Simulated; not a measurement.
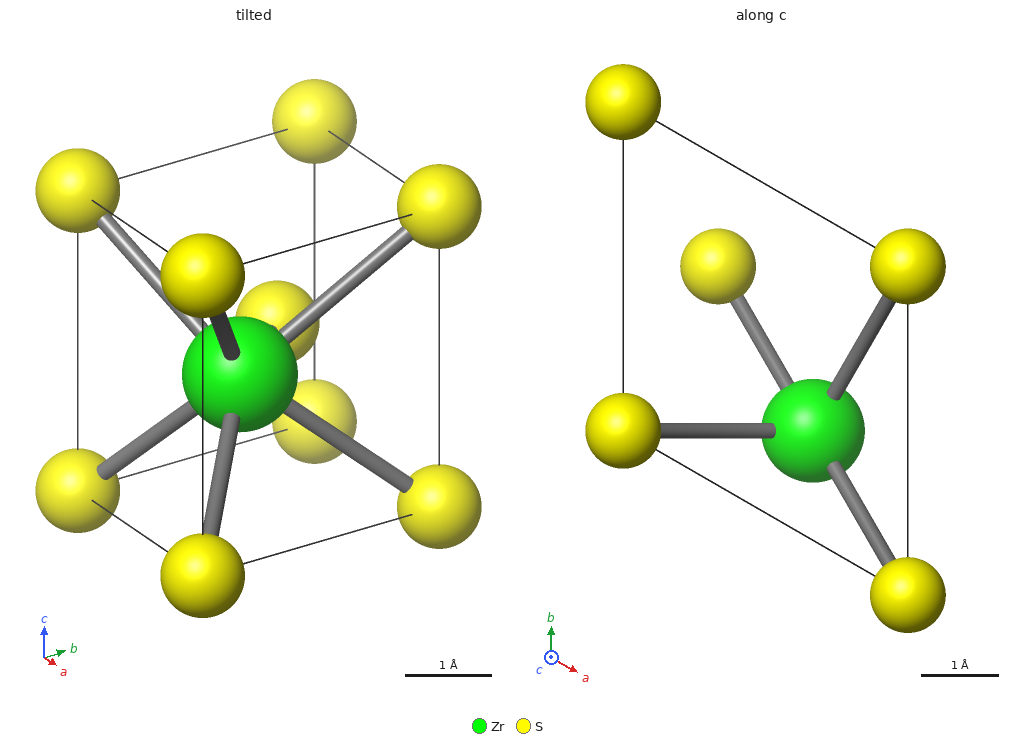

A ball-and-stick picture of a crystal structure, seen slightly off an axis and along the c axis. The conventional unit cell is outlined; an atom on or near a face, edge or corner is repeated at each equivalent position. Cell: a = 4.28 Å, b = 4.28 Å, c = 3.61 Å, α = 90.00°, β = 90.00°, γ = 120.00°.

The structure was taken from a random cell made by a generator, so it need not be a real form of the compound. Earlier steps of the study may have refined or changed the cell and positions. The program was used for an electronic-structure calculation on it.

### Notes on the structure:

The material is ZrS2. It is primitive hexagonal, space group P-6m2 (No. 187). Content of the cell: 1 Zr, 2 S (Z = 1). Each Zr atom is coordinated by nine S at about 2.5 to 3.1 Å. S takes two kinds of site: 1d with three Zr in a trigonal planar arrangement at about 2.5 Å; 1a with six Zr in a distorted trigonal prismatic arrangement at about 3.1 Å. Not all metal-metal contacts are counted. The bonds build a three-dimensional framework.

Setup: unnamed code, DFT PBE, scalar-relativistic, plane waves, PAW; a 420 eV plane-wave basis, a 12×12×14 mesh of k-points, Gaussian smearing of 0.1 eV, no spin polarisation.

### Is it conducting or gapped at this level?

A metal: bands cross the Fermi level.

### How charged are the atoms, by the Bader scheme?

Zr +1.90 e; S -0.95 e.

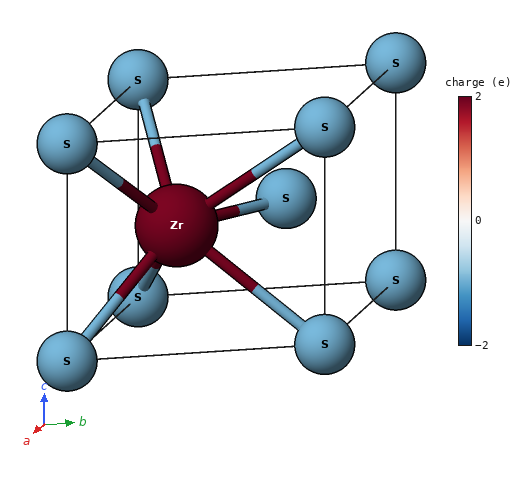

The atoms coloured by those charges. The run's cell of 3 atoms is drawn.

### Has the structure come to rest?

Yes. All forces vanish to within 0.01 eV/Å. The pressure is 0.0 GPa, close to zero.

Run time: the PBE single point behind this (3 atoms in its input) took 36 s of wall time on one thread of AMD EPYC 9R14 (Zen 4), with a peak memory of 0.52 GiB. The command was `dft run input.yaml --threads 1 --pin off --max-ram 2560MiB --backend cpu --events-out ev --progress --plain --runs-dir out`. The host was shared, so the time is rough. The program was a development build.
